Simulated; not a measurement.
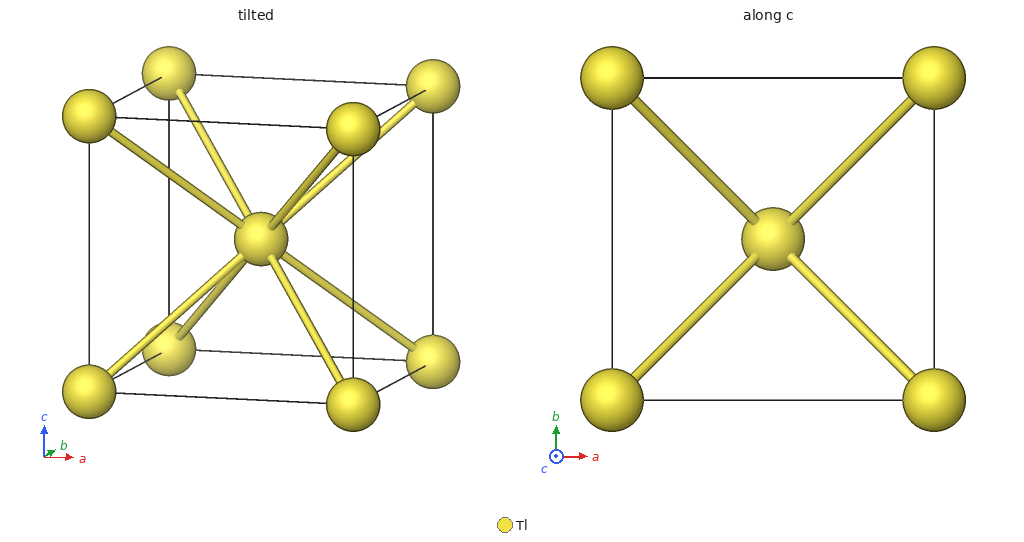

We look at a ball-and-stick model of the crystal slightly off an axis and along the c axis. The parallelepiped is the drawn cell (a repeat of the simulation cell).

Tl, a = 3.959 Å, b = 3.959 Å, c = 4.009 Å, α = 90.00°, β = 90.00°, γ = 90.00°. Strictly the space group is I4/mmm (No. 139, within 0.01 Å). It is a distorted form of a body-centred cubic structure, space group Im-3m (No. 229) within 0.25 Å: body-centred cubic (W type). The cell started as a structure as deposited in the Crystallography Open Database. Earlier steps of the study, as a rule a relaxation of our own, may have changed the cell and positions, so they can lie some per cent off the listed ones. A calculation with the program used it as input.

This one geometry was computed with an electronic-structure code (DFT, plane waves, PAW) at three levels of theory: PBE, r2SCAN and PBE with spin-orbit coupling.

> How does the band gap change with the level of theory?

All levels give a metal.

> Collect the results in a table.

| level | cutoff (eV) | k-mesh of the run's cell | gap (eV) | pressure (GPa) |
| --- | --- | --- | --- | --- |
| PBE | 420 | 20×20×20 | metal | 0.0 |
| r2SCAN | 500 | 20×20×20 | metal | -1.2 |
| PBE with spin-orbit coupling | 420 | 20×20×20 | metal | -0.5 |

Gaps are taken on the k-mesh or band path of each run.

Wall times: PBE single point, 69 s; r2SCAN single point, 1.7 min; PBE single point with spin-orbit coupling, 2.8 min. They ran on one thread of Intel Xeon at 2.5 GHz (Skylake/Cascade Lake). The times give a sense of scale, and aren't a controlled comparison. The hosts were shared, and the program was a development build.
